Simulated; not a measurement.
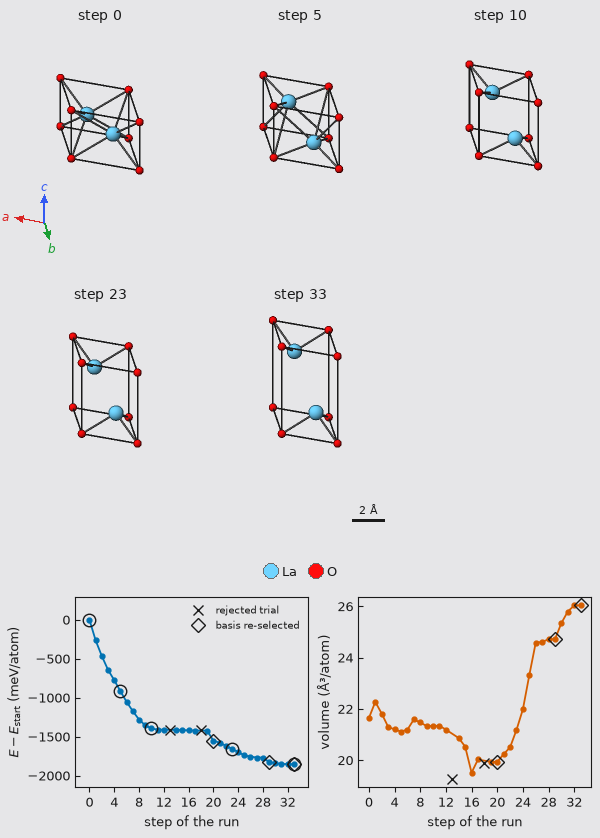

Frames of a relaxation of crystalline La₂O (a generated structure, set up in P-3m1) (coarse preliminary run), marked on the history of the run. Style: ball-and-stick. Shown: the cell of the calculation, from a free direction.

Method: DFT PBE, scalar-relativistic, plane waves, PAW.

The input:
```yaml
crystal:
  lattice:
    - [4.67074333, 0.0, 0.0]
    - [-2.33537167, 4.04498238, 0.0]
    - [0.0, 0.0, 3.43713983]
  atoms:
    - { symbol: La, position: [0.33333333, 0.66666667, 0.44999999] }
    - { symbol: La, position: [0.66666667, 0.33333333, 0.55000001] }
    - { symbol: O, position: [0.0, 0.0, 0.0] }
basis:
  ecutwfc: 420
kpoints:
  mp_grid: { grid: [6, 6, 6] }
hamiltonian:
  xc: pbe
scf:
  occupations: { method: gaussian, width: 0.1 }
  lower_state_search: "off"
output:
  forces: true
  stress: true
  eigenvalues: true
relax:
  adjacent_minimum: "off"
  f_tol: 0.04
  max_steps: 70
  cell: { stress_tol: 0.4 }
```

Launched with:
```bash
dft run input.yaml --threads 1 --pin off --max-ram 2048MiB --backend cpu --events-out ev --progress --plain --runs-dir out
```

Q: Describe the path.

A: The largest moves relative to the cell, 1.44 Å, are those of La1 and La2. La2 goes along +c. O stays in place. The volume changes by +20.3 %, with a = b 4.671 → 3.815 Å (−18.3 %), c 3.437 → 6.198 Å (+80.3 %). Some distances before and after: La1–La1 3.437 → 6.198 Å, La1–O3 3.293 → 5.326 Å, La1–La2 2.718 → 4.136 Å, La1–La2 (another image) 4.104 → 3.482 Å. Bond angles that change, for instance: O3–La1–O3 97.4° → 95.2°, La1–O3–La1 97.4° → 95.2°, La1–O3–La2 82.6° → 84.8°. The space group stays P-3m1 (No. 164). The energy falls by 1854 meV per atom in 28 accepted moves (33 points after the start). The largest force component goes from 1.5 to 0.0033 eV/Å. Pressure: 4.76 GPa at the start and 0.09 GPa at the end. The line search rejected the trial steps at points 13, 18 of the run, counted from 0. The SCF was repeated 3 times at an unchanged geometry on a basis and grid sized afresh for the cell, which shifted the energy by 128 meV per atom at most. Cost: 92 s on 1 thread of Intel(R) Xeon(R) Platinum 8488C (Sapphire Rapids) (shared host), peak memory 0.45 GiB. Energy changes below include the shifts from bases selected anew. From step 0 to 5: La atoms move most (0.76 Å), volume −2.4 %, energy −916 meV per atom. From step 5 to 10: La atoms move most (0.02 Å), volume +1.0 %, energy −477 meV per atom. From step 10 to 23: La atoms move most (0.10 Å), volume −0.7 %, energy −263 meV per atom. From step 23 to 33: La atoms move most (0.26 Å), volume +22.9 %, energy −198 meV per atom.

```tsv
step	E − E(0), meV/atom	largest force component, eV/Å	pressure, GPa	volume, Å³/atom	note
0	0.00	1.5114	4.76	21.646	
1	-264.23	1.6465	-2.27	22.277	
2	-465.64	1.2978	-2.35	21.819	
3	-641.69	0.5496	-1.12	21.307	
4	-774.11	0.4676	-0.02	21.201	
5	-916.13	0.5019	1.91	21.123	
6	-1052.78	0.1857	3.84	21.193	
7	-1171.38	0.1172	2.09	21.591	
8	-1278.99	0.0760	1.71	21.474	
9	-1353.48	0.0157	1.37	21.337	
10	-1393.38	0.2013	1.04	21.337	
11	-1408.72	0.0938	-0.45	21.345	
12	-1409.91	0.0936	-0.35	21.198	
14	-1412.37	0.0225	-0.43	20.868	
15	-1413.99	0.0897	-0.15	20.535	
16	-1419.17	0.0448	2.09	19.518	
17	-1420.71	0.0869	-0.06	20.031	
18	-1419.56	0.1432	-0.63	19.911	rejected
20	-1549.01	0.0015	4.84	19.939	same geometry, new basis
21	-1576.77	0.0110	4.02	20.240	
22	-1613.38	0.0259	3.76	20.506	
23	-1656.22	0.0337	3.36	21.184	
25	-1740.29	0.1240	2.22	23.322	
26	-1754.35	0.3985	0.83	24.586	
27	-1766.71	0.0476	-0.14	24.614	
28	-1767.12	0.0014	-0.29	24.720	
29	-1822.67	0.0006	2.04	24.720	same geometry, new basis
31	-1849.40	0.0006	0.36	25.800	
32	-1850.85	0.0036	-0.01	26.038	
33	-1854.31	0.0033	0.09	26.038	same geometry, new basis
```
